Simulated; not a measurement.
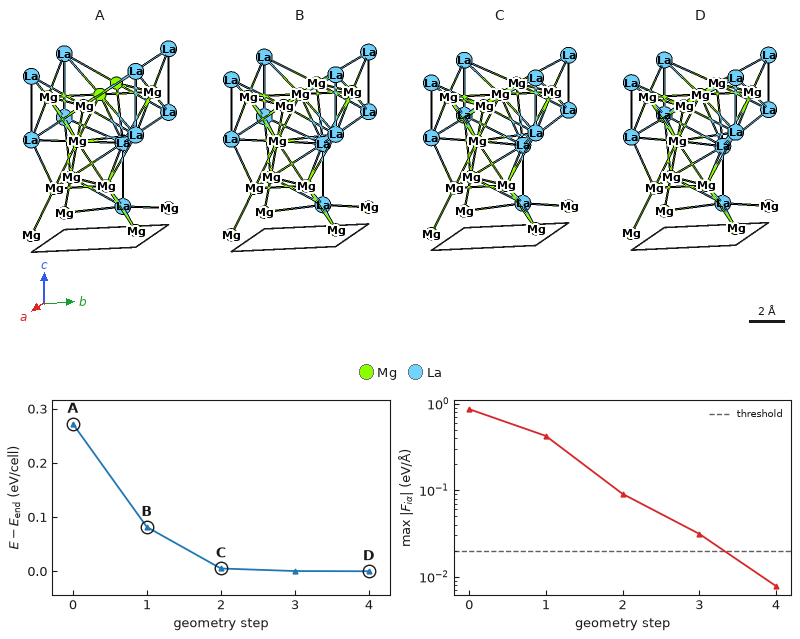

Frames of a relaxation of a slab of composition LaMg2 (cut from the Fd-3m phase), marked on the history of the run. Style: ball-and-stick. Shown: the cell of the calculation, outlined in the plane, without the vacuum, slightly off an axis.

The slab is the (1 1 1) face of LaMg2.

Level of theory: DFT PBE, scalar-relativistic, plane waves, PAW. Settings: plane-wave cutoff 420 eV; k-point mesh 6 × 6 × 1; occupations gaussian; smearing width 0.1 eV; no spin polarisation; dipole correction; atoms relaxed in a fixed cell; force threshold 0.02 eV/Å; at most 60 steps.

Question: Describe the path.

Answer: A La atom moves most relative to the layer's centre: 0.38 Å along the normal (−c). By element the largest moves are La 0.38 Å, Mg 0.12 Å. The lattice vectors keep their values. Some distances before and after: La–La 3.805 → 3.261 Å, La–La 3.805 → 3.408 Å, La–Mg 3.643 → 3.467 Å, La–Mg 3.643 → 3.800 Å. Over 4 geometry steps the energy falls by 0.272 eV per cell of the calculation. The largest force component goes from 0.87 to 0.0078 eV/Å. From step 0 to 1: a La atom moves most (0.20 Å), energy −0.191 eV per cell of the calculation. From step 1 to 2: a La atom moves most (0.19 Å), energy −76.6 meV per cell of the calculation. From step 2 to 4: a La atom moves most (0.06 Å), energy −5.1 meV per cell of the calculation.

```
step  E − E(0), meV/atom  largest force component, eV/Å
   0                0.00                         0.8657
   1              -15.88                         0.4244
   2              -22.26                         0.0907
   3              -22.65                         0.0313
   4              -22.69                         0.0078
```

Timing: the PBE relaxation behind this (12 atoms in its input) needed 51 s (wall time) on 4 threads of Intel Xeon Platinum 8375C (Ice Lake), with a peak memory of 1.8 GiB. Launch command: `dft run input.yaml --threads 4 --pin off --max-ram 10240MiB --backend cpu --events-out ev --progress --plain --runs-dir out`. The host was shared, so the time is rough. The program was a development build.
